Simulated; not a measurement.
**Run report: Hf, geometry relaxation (part 1 of 2)**

- system: Hf (P6/mmm, 1 atom in the cell)
- method: DFT, PBE, PAW with the program's default frozen-core files, scalar-relativistic, no spin polarisation

The structure was built on a prototype by a generator; it need not be a known phase. Its volume is 0.49 times that of the source entry. It belongs to a series of runs on one base structure; here: simple_hexagonal relaxed under pressure, PAW files.

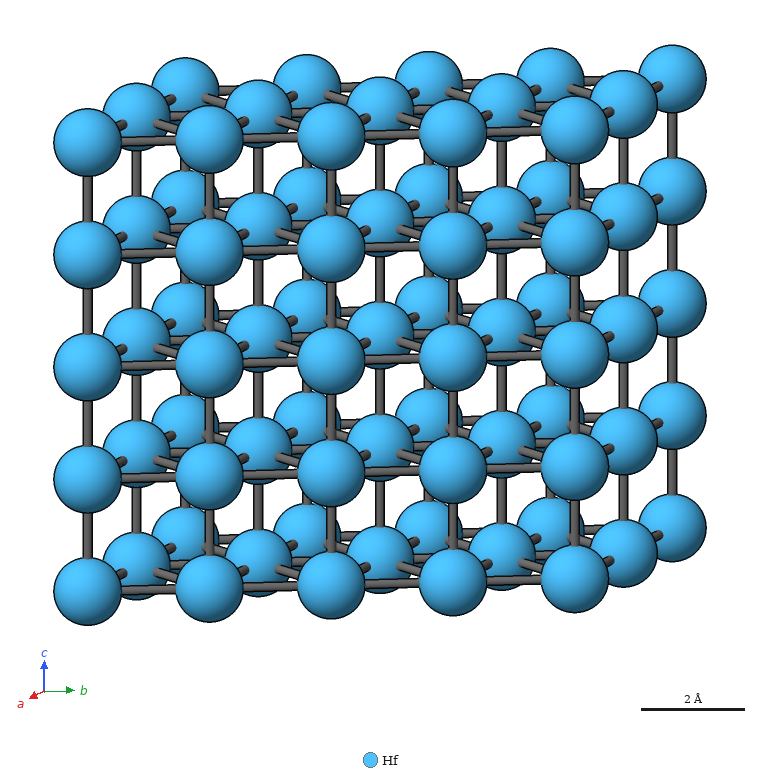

The starting structure (ball-and-stick view of the cell of the calculation, repeated 2 × 4 × 4, seen slightly off an axis). Near neighbours in the crystal (not all of them lie inside the picture): Hf has 8 Hf at 2.25 to 2.39 Å.

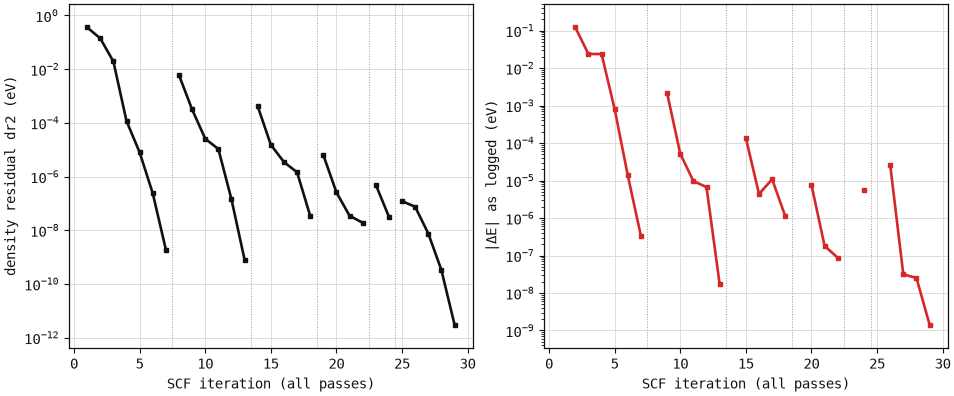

Convergence of the self-consistent field: density residual dr2 and size of the energy change against the SCF iteration. The dotted lines part the SCF passes of the relaxation: geometry steps, rejected trials and re-solves on a re-selected basis. The 6 passes take 2 to 7 iterations each, 29 in all.

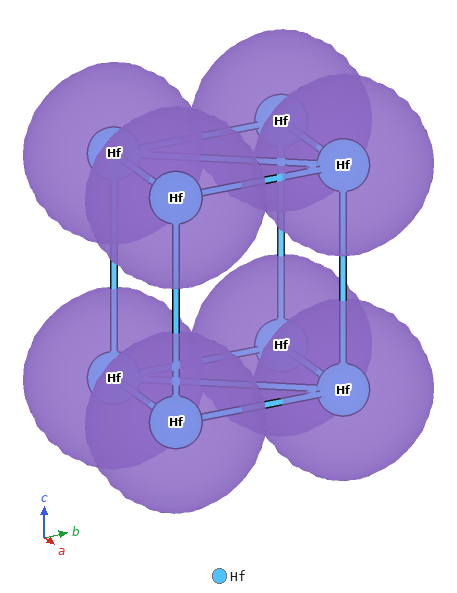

Isosurface of the valence pseudo-density at 1.5 e/Å³ (purple), seen slightly off an axis. Sticks mark near contacts. The outline is the cell set on symmetry axes. At this value the density breaks into separate islands; it holds about 80 % of the electrons treated as valence (semicore included). It is pinched off along the Hf–Hf (2.30 Å) and Hf–Hf (2.39 Å) contacts. On the grid the lowest density along these lines, outside the cores, is 0.78 e/Å³ (Hf–Hf, 2.30 Å) and 0.65 e/Å³ (Hf–Hf, 2.39 Å). The plotted fields are those of the smooth pseudo-waves, so they aren't physical inside the PAW spheres.

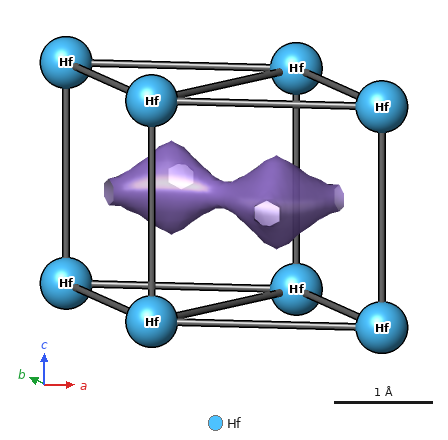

Isosurface of the ELF at 0.4 (purple), seen slightly off an axis. Only the valence region is drawn (cores and ρ < 0.01 e/Å³ removed). Sticks mark near contacts. The outline is the cell set on symmetry axes. Values along some short contacts: Hf–Hf (2.30 Å): the ELF is about 0.25 at the midpoint; no shared electron pair. Hf–Hf (2.39 Å): the ELF is about 0.20 at the midpoint; no shared electron pair.

These pictures come from the run below.

### The input
```yaml
crystal:
  lattice:
    - [2.3941246848, 0.0, 0.0]
    - [-1.1970623424, 2.0733727968, 0.0]
    - [0.0, 0.0, 2.2504772037]
  atoms:
    - { symbol: Hf, position: [0.0, 0.0, 0.0] }
kpoints:
  mp_grid: { grid: [18, 18, 17] }
scf:
  occupations: { method: fermi_dirac, width: 0.1 }
hamiltonian:
  xc: pbe
  pseudopotentials: { kind: paw }
output:
  forces: true
  stress: true
  eigenvalues: true
  write_density: true
  write_potential: true
  elf: true
  volumetric_format: npy
relax:
  f_tol: 0.005
  max_steps: 40
  cell: { p_target: 250.0, stress_tol: 0.125 }
```

Run as:
```bash
dft run input.yaml --threads 1 --pin off --max-ram 3584MiB --backend cpu --events-out ev --progress --plain --runs-dir out
```

### Log
```
Engine: dft, x86_64-unknown-linux-gnu
Pseudopotentials: kind: paw
Pseudopotential: Hf, paw, valence charge 26, recommended cutoff 420 eV (normal), Hf.paw
Functional definition: PBE
  parameter kappa = 0.804
  parameter beta = 0.06672455060314922
  exchange = pbe_x(kappa = kappa, mu = beta*pi^2/3)
  correlation = pbe_c(beta = beta)
Crystal: 1 atoms, lattice volume = 11.171 Å³
Basis set: ecut = 420 eV, 217 PW (Γ), exchange–correlation on 36×36×32 points (8 copies of the dense FFT grid, shifted against one another)
Bands: 17, of which v1, the nominal top of the filled ones, is band 13 counted from 1 (12 counted from 0)
Symmetry: 24 space group operations
Space group: P6/mmm (ITA 191), of the structure as read, at distance tolerance 2.2e-5 Å
k-points: 333 of 5508
Non-local potential: Hf, projectors of the file, l = 0: 3, l = 1: 2, l = 2: 2, l = 3: 3
PAW form: soft (Blöchl's): semilocal exchange-correlation on the pseudo side does not see the compensation charge
PAW one-centre angular grid: Hf, 590 points (default); XC on 64 Gauss nodes
Initial density: superposition of atomic densities (neutral atoms: chi_scale 0, normalization atom), corrected by the library's trained network
Initial wavefunctions: pseudopotential atomic-orbital guess
Functional: x = pbe(κ = 0.804, μ = 0.2195149727645171), c = pbe(β = 0.06672455060314922)
SCF iter   1: F=—  HF=-15715.606756 eV  |F-HF|=—  |Δ(HF+E_count)|=         —  Δρ=7.90e-2  dr2=3.61e-1  ethr=1.77e-3  ⟨swp⟩=6.8  Hψ=34637  notcnv=0
preconditioner: auto → none  [metal: Δε(μ)=0.037 eV  Ē_g=21.836 eV  σ=0.100 eV  W_gap=0.09  n_scr=8 (ndim 8)  ℏωp=54.4 eV  f_vac=0.000  D(μ)=0.42/eV (n_scr^D=0)  sad-step TF]
SCF iter   2: F=—  HF=-15715.484821 eV  |F-HF|=—  |Δ(HF+E_count)|=   1.22e-1  Δρ=4.61e-2  dr2=1.40e-1  ethr=1.39e-3  ⟨swp⟩=3.4  Hψ=12376  notcnv=0  defer=3
SCF iter   3: F=—  HF=-15715.461160 eV  |F-HF|=—  |Δ(HF+E_count)|=   2.37e-2  Δρ=1.71e-2  dr2=1.94e-2  ethr=5.37e-4  ⟨swp⟩=2.5  Hψ=11493  notcnv=0  defer=4
SCF iter   4: F=—  HF=-15715.437364 eV  |F-HF|=—  |Δ(HF+E_count)|=   2.38e-2  Δρ=2.11e-3  dr2=1.17e-4  ethr=7.45e-5  ⟨swp⟩=2.6  Hψ=13328  notcnv=0  defer=2
SCF iter   5: F=—  HF=-15715.438165 eV  |F-HF|=—  |Δ(HF+E_count)|=   8.01e-4  Δρ=2.80e-4  dr2=7.95e-6  ethr=4.50e-7  ⟨swp⟩=3.9  Hψ=14591  notcnv=0  defer=2
SCF iter   6: F=—  HF=-15715.438152 eV  |F-HF|=—  |Δ(HF+E_count)|=   1.37e-5  Δρ=5.55e-5  dr2=2.37e-7  ethr=3.06e-8  ⟨swp⟩=3.5  Hψ=12669  notcnv=0  defer=2
SCF iter   7: F=-15715.438152 eV  HF=-15715.438152 eV  |F-HF|=3.98e-9  |Δ(HF+E_count)|=   3.34e-7  Δρ=9.12e-6  dr2=1.89e-9  ethr=3.85e-10  ⟨swp⟩=17.3  Hψ=67122  notcnv=0
SCF 1 converged in 7 iterations: F = -15715.438152 eV  dr2 = 1.89e-9
  Residual-converged pass: ⟨swp⟩=1.1  Hψ=7023  notcnv=0  max |occ|·‖R‖ = 7.1e-9 eV (tolerance 1.0e-8 eV)  dr2=1.89e-9  dr2_onsite=3.06e-9  max |Δocc| = 1.7e-10
  greatest PAW one-centre occupation: 0.998 electrons in one spin orbital (limit 2), on the Hf atom at site 0 (counted from 0), in its partial waves of l = 0
relax step   1: F+E_penalty+E_count = -15715.43815194 eV  Δ(F+E_penalty+E_count) = +0.000e0 eV  max|allowed force component| = 0.000e0 eV/Å  Δτ_max = 0.0000 Å  P = +267.372 GPa  Ω = 11.171 Å³  (7 SCF iters, dr2 threshold 1.00e-7 eV, accepted)
Crystal: 1 atoms, lattice volume = 11.654 Å³
Initial density: handed on by an earlier stage of this run
Initial wavefunctions: those handed on with the density
iter 1 solved again at ethr=2.28e-5 eV; its pass at ethr=3.10e-3 eV (dr2=5.92e-3 eV) is discarded
SCF iter   1: F=—  HF=-15716.207820 eV  |F-HF|=—  |Δ(HF+E_count)|=         —  Δρ=7.61e-3  dr2=5.99e-3  ethr=2.28e-5  ⟨swp⟩=2.1  Hψ=38564  notcnv=0
preconditioner: auto → none  [metal: Δε(μ)=0.055 eV  Ē_g=21.883 eV  σ=0.100 eV  W_gap=0.14  n_scr=8 (ndim 8)  ℏωp=53.3 eV  f_vac=0.000  D(μ)=0.39/eV (n_scr^D=0)]
SCF iter   2: F=—  HF=-15716.205699 eV  |F-HF|=—  |Δ(HF+E_count)|=   2.12e-3  Δρ=2.42e-3  dr2=3.16e-4  ethr=2.28e-5  ⟨swp⟩=2.0  Hψ=10030  notcnv=0
SCF iter   3: F=—  HF=-15716.205751 eV  |F-HF|=—  |Δ(HF+E_count)|=   5.17e-5  Δρ=8.56e-4  dr2=2.56e-5  ethr=1.21e-6  ⟨swp⟩=2.8  Hψ=11032  notcnv=0
SCF iter   4: F=—  HF=-15716.205741 eV  |F-HF|=—  |Δ(HF+E_count)|=   9.66e-6  Δρ=5.16e-4  dr2=1.06e-5  ethr=9.86e-8  ⟨swp⟩=2.4  Hψ=10668  notcnv=0
SCF iter   5: F=—  HF=-15716.205748 eV  |F-HF|=—  |Δ(HF+E_count)|=   6.69e-6  Δρ=4.19e-5  dr2=1.41e-7  ethr=4.09e-8  ⟨swp⟩=2.2  Hψ=10153  notcnv=0
SCF iter   6: F=-15716.205748 eV  HF=-15716.205748 eV  |F-HF|=9.15e-10  |Δ(HF+E_count)|=   1.74e-8  Δρ=5.14e-6  dr2=7.94e-10  ethr=3.85e-10  ⟨swp⟩=10.9  Hψ=47050  notcnv=0
SCF 2 converged in 6 iterations: F = -15716.205748 eV  dr2 = 7.94e-10
  Residual-converged pass: ⟨swp⟩=1.0  Hψ=6999  notcnv=0  max |occ|·‖R‖ = 7.0e-9 eV (tolerance 1.0e-8 eV)  dr2=7.94e-10  dr2_onsite=3.96e-9  max |Δocc| = 7.7e-11
relax step   2: F+E_penalty+E_count = -15716.20574754 eV  Δ(F+E_penalty+E_count) = -7.676e-1 eV  max|allowed force component| = 0.000e0 eV/Å  Δτ_max = 0.0000 Å  P = +230.775 GPa  Ω = 11.654 Å³  energy of the carried Pulay correction = -1.671e-3 eV  (6 SCF iters, dr2 threshold 1.00e-7 eV, accepted)
Crystal: 1 atoms, lattice volume = 11.414 Å³
Basis set: ecut = 420 eV, 211 PW (Γ), exchange–correlation on 36×36×32 points (8 copies of the dense FFT grid, shifted against one another)
iter 1 solved again at ethr=1.23e-6 eV; its pass at ethr=3.10e-3 eV (dr2=3.19e-4 eV) is discarded
SCF iter   1: F=—  HF=-15715.850671 eV  |F-HF|=—  |Δ(HF+E_count)|=         —  Δρ=2.30e-3  dr2=4.15e-4  ethr=1.23e-6  ⟨swp⟩=3.6  Hψ=37751  notcnv=0
preconditioner: auto → none  [metal: Δε(μ)=0.079 eV  Ē_g=21.969 eV  σ=0.100 eV  W_gap=0.19  n_scr=8 (ndim 8)  ℏωp=53.8 eV  f_vac=0.000  D(μ)=0.41/eV (n_scr^D=0)]
SCF iter   2: F=—  HF=-15715.850535 eV  |F-HF|=—  |Δ(HF+E_count)|=   1.36e-4  Δρ=6.53e-4  dr2=1.52e-5  ethr=1.23e-6  ⟨swp⟩=2.1  Hψ=10032  notcnv=0
SCF iter   3: F=—  HF=-15715.850539 eV  |F-HF|=—  |Δ(HF+E_count)|=   4.39e-6  Δρ=3.31e-4  dr2=3.47e-6  ethr=5.83e-8  ⟨swp⟩=3.6  Hψ=12435  notcnv=0
SCF iter   4: F=—  HF=-15715.850550 eV  |F-HF|=—  |Δ(HF+E_count)|=   1.08e-5  Δρ=1.72e-4  dr2=1.44e-6  ethr=1.33e-8  ⟨swp⟩=2.1  Hψ=10088  notcnv=0
SCF iter   5: F=-15715.850551 eV  HF=-15715.850551 eV  |F-HF|=2.03e-8  |Δ(HF+E_count)|=   1.13e-6  Δρ=1.93e-5  dr2=3.41e-8  ethr=3.85e-10  ⟨swp⟩=10.9  Hψ=55315  notcnv=0
SCF 3 converged in 5 iterations: F = -15715.850551 eV  dr2 = 3.41e-8
  Residual-converged pass: ⟨swp⟩=1.0  Hψ=6997  notcnv=0  max |occ|·‖R‖ = 7.0e-9 eV (tolerance 1.0e-8 eV)  dr2=3.41e-8  dr2_onsite=1.06e-8  max |Δocc| = 1.4e-11
relax step   3: F+E_penalty+E_count = -15715.85055136 eV  Δ(F+E_penalty+E_count) = +3.552e-1 eV  max|allowed force component| = 0.000e0 eV/Å  Δτ_max = 0.0000 Å  P = +248.054 GPa  Ω = 11.414 Å³  energy of the carried Pulay correction = -8.822e-4 eV  (5 SCF iters, dr2 threshold 1.00e-7 eV, accepted)
Crystal: 1 atoms, lattice volume = 11.390 Å³
iter 1 solved again at ethr=2.01e-8 eV; its pass at ethr=3.10e-3 eV (dr2=5.21e-6 eV) is discarded
```

The run behind this took 34 s of wall time on one thread of Intel Xeon Platinum 8259CL (Skylake/Cascade Lake), with a peak memory of 0.44 GiB. The host was shared with other jobs. The program was a development build.
